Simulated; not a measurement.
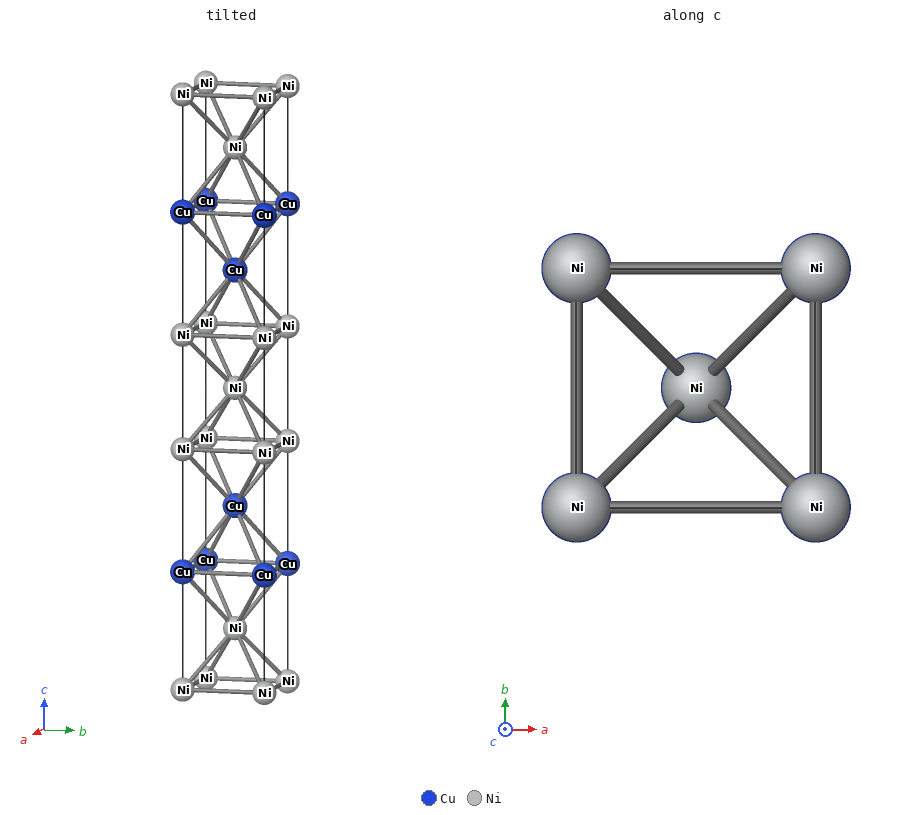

Structure drawing (ball-and-stick), viewed slightly off an axis and along the c axis. Thin lines show the conventional unit cell, with boundary atoms drawn in all their periodic places. Cell: a = 2.52 Å, b = 2.52 Å, c = 17.81 Å, α = 90.00°, β = 90.00°, γ = 90.00°.

The model was built from a structure type filled with these elements by a generator (whether the compound takes this form wasn't checked). Earlier steps of the study, as a rule a relaxation of our own, may have changed the cell and positions, so they can lie some per cent off the listed ones. A calculation with the program used it as input.

**In words:**

It has the composition Cu₂Ni₃. The structure has I4/mmm (No. 139) symmetry and a body-centred tetragonal lattice. Cell content: 4 Cu, 6 Ni, that is 2 formula units. About every Cu there are eight Cu and four Ni in a cuboctahedral arrangement (about 2.5 to 2.6 Å to Cu, 2.5 Å to Ni). Ni takes two kinds of site: 2a with twelve Ni in a cuboctahedral arrangement at about 2.5 Å; 4e with eight Ni and four Cu in a cuboctahedral arrangement (about 2.5 Å to Ni, 2.5 Å to Cu). The bonds build a three-dimensional framework.

Run with DFT PBE, scalar-relativistic, plane waves, PAW and these settings: a kinetic-energy cutoff of 420 eV, k-points about 0.18 Å⁻¹ apart, Gaussian smearing of 0.1 eV, collinear spins.

**Which atoms carry magnetic moments in this run, and how do they order?**

The state reached is ferromagnetic. Sizes: Ni 0.5 to 0.6 μB; net moment 1.5 μB in the run's cell of 5 atoms.

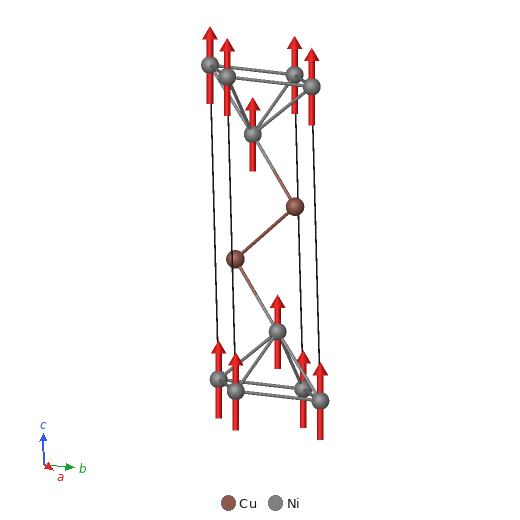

Site moments above 0.25 μB as arrows, small induced ones on non-metal atoms left out (red along the largest or up, blue against, purple across). The run's cell of 5 atoms is drawn in a reduced setting, so axes and origin can differ from the first picture.

**Metal or not?**

No gap: in this calculation bands cross the Fermi level.

**How are the electrons shared out in a Bader analysis?**

Cu +0.02 e; Ni -0.01 e.

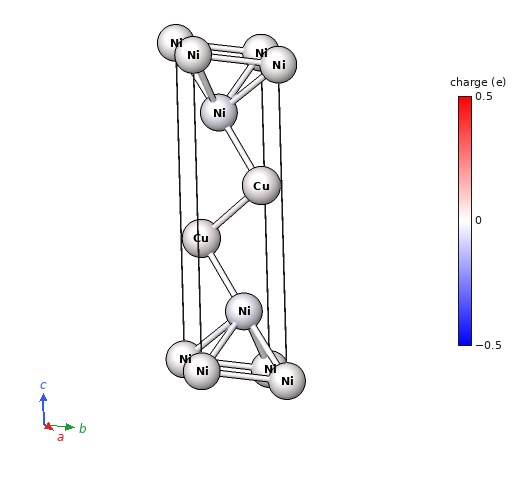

The atoms coloured by those charges. The run's cell of 5 atoms is drawn in a reduced setting, so axes and origin can differ from the first picture.

**Can this geometry be taken as optimised?**

Yes. All forces vanish to within 0.01 eV/Å. The pressure is 0.0 GPa, close to zero.

The run behind this (5 atoms in its input, 2 SCF iterations) took 3 min (wall time) on 4 threads of Arm Neoverse V1, with a peak memory of 2.8 GiB. Command: `dft run input.yaml --threads 4 --pin off --max-ram 8192MiB --backend cpu --events-out ev --progress --plain --runs-dir out`. The host was shared, so the time is rough. The program was a development build.
